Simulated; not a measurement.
## Electronic structure of RbH (slab) in real space

```
CELL_PARAMETERS angstrom
4.60331 0.00000 0.00000
-2.30165 3.98658 0.00000
0.00000 0.00000 24.60000
ATOMIC_POSITIONS crystal
Rb 0.33333 0.66667 0.33331
H 0.66667 0.33333 0.33336
```

Started from the honeycomb monolayer prototype, which need not be the ambient phase.

Method: DFT, LDA, plane waves, PAW.

The density is the valence pseudo-density of a PAW calculation; it isn't the true density close to the nuclei.

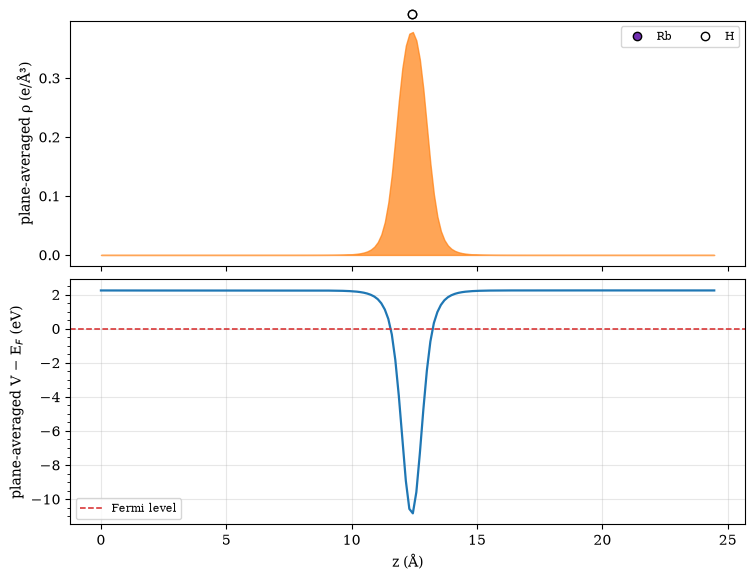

Figure 1. Plane average of the electrostatic potential energy of an electron and of the valence pseudo-density across the slab. Circles mark the heights of the atoms.

Question: How far above the Fermi level of the calculation is the vacuum level?

Answer: 2.2 eV. The slab has a gap, so where the Fermi level lies in it, or at its edge, is a convention, and this isn't a work function in the metallic sense.

Question: How thick is the slab, and how wide the vacuum?

Answer: The outermost nuclei are 0.0 Å apart, in 1 atomic plane; the rest of the cell's height, 24.6 Å, is vacuum.

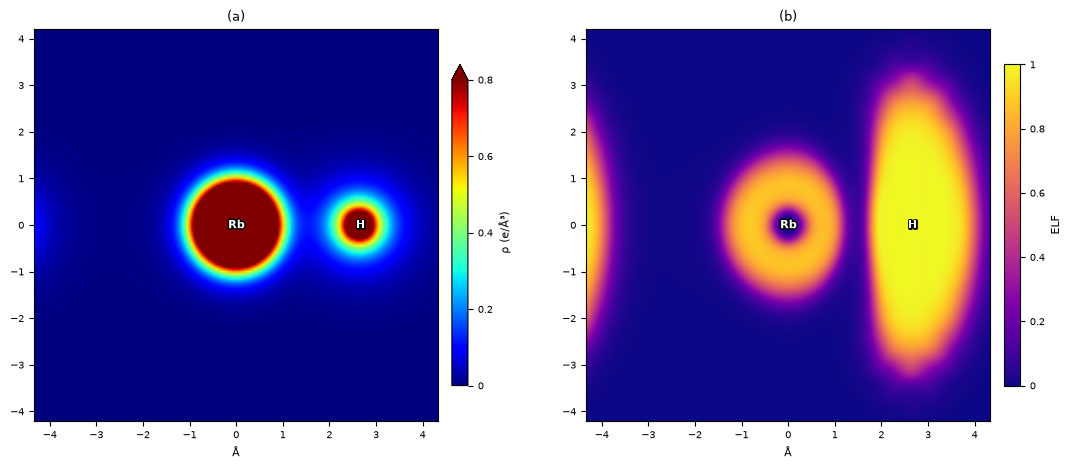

Figure 2. (a) valence pseudo-density; (b) ELF on the (110) plane of the calculation cell, a cut from vacuum to vacuum.

Question: What does the map show?

Answer: The section cuts through Rb and H sites.
Rb–H (2.66 Å): ρ is about 0.16 e/Å³ halfway; the ELF climbs to about 1 towards the hydrogen.
The density dies away to nearly zero in the vacuum.
The features right at Rb lie inside the PAW spheres, where the map follows smoothed inner orbitals and isn't to be read closely.

Cost: the LDA relaxation behind this (2 atoms in its input) took 11 s of wall time on one NVIDIA H100 GPU, with 2 threads of AMD EPYC 7R13 (Zen 3). The host was shared, and the program was a development build.
